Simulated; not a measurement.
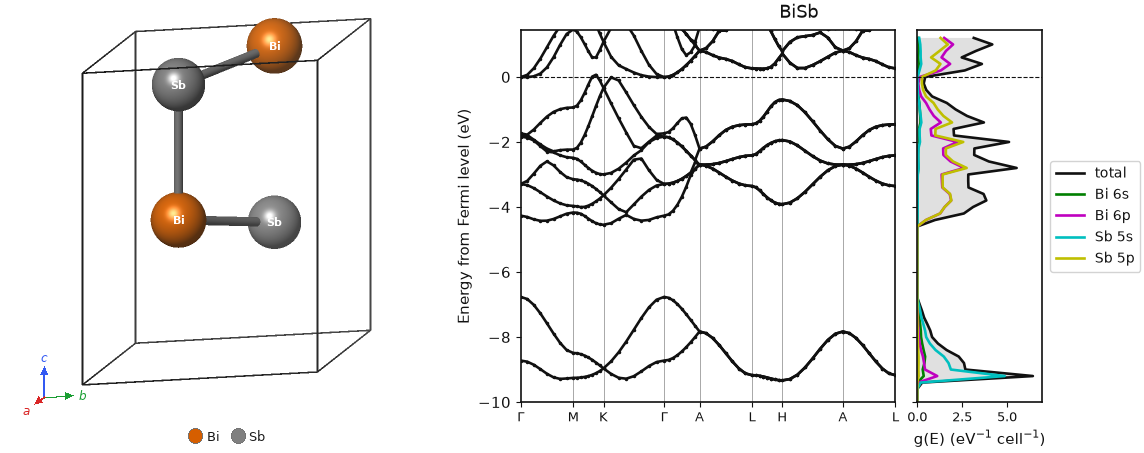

Band structure and density of states of BiSb, space group P6_3mc, 4 atoms in the cell, beside the structure. Method: DFT, PBE, PAW with the program's default frozen-core files, scalar-relativistic, no spin polarisation, 8×8×5 k mesh, Fermi-Dirac smearing of 0.05 eV. Energies are counted from the Fermi level. The path runs straight from each named point to the next. The partial curves are projected on Löwdin-orthogonalised atomic shells.

A metal: bands cross the Fermi level along this path. At A the nearest levels lie 2.21 eV below and 0.81 eV above the Fermi level. The density of states at the Fermi level isn't well fixed here: it changes fast, and within 0.3 eV it runs from 0.36 to 3.1 per eV and cell.

Spin-orbit coupling is left out, which matters for Bi.

Time and hardware: the run behind this (4 atoms in its input) took 58 s on one thread (processor not recorded). The program was a development build.
